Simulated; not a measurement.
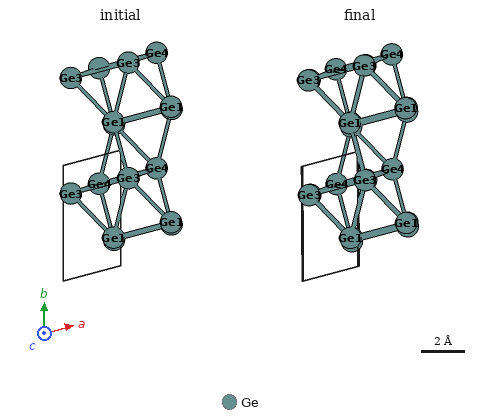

The structure of solid Ge (a generated structure, set up in Fddd) before (left) and after (right) a relaxation, at one scale.

The picture is a ball-and-stick view of the cell of the calculation, repeated 2 × 2 × 1 with one cell outlined, seen along the c axis.

Method: DFT PBE, scalar-relativistic, plane waves, PAW. Settings: plane-wave cutoff 420 eV; k-point mesh 16 × 16 × 16; occupations gaussian; smearing width 0.1 eV; no spin polarisation; cell and atoms relaxed; force threshold 0.01 eV/Å; at most 80 steps.

**Summarise the run.**

The largest moves relative to the cell, 0.033 Å, are those of Ge atoms. The volume changes by −2.5 %, with a 2.926 → 2.838 Å (−3.0 %), b 5.484 → 5.446 Å (−0.7 %), c 5.489 → 5.533 Å (+0.8 %), α 85.9° → 86.2°, β 74.5° → 75.1°, γ 74.5° → 74.9°. Some distances before and after: Ge–Ge 2.929 → 2.838 Å, Ge–Ge 2.748 → 2.800 Å, Ge–Ge 2.746 → 2.772 Å. The space group stays Fddd (No. 70). Over 5 accepted moves (6 points after the start) the energy falls by 10.2 meV per atom. Largest force component: 0.21 eV/Å at the start, 0.00058 eV/Å at the end. Pressure: −1.60 GPa at the start and 0.00 GPa at the end. At 1 point the geometry stayed and the basis and grid were re-selected for the new cell (energy shift of 0.1 meV per atom at most each time). Cost: 20 min on 1 thread of Arm Neoverse N1, on a shared host, peak memory 1.3 GiB.
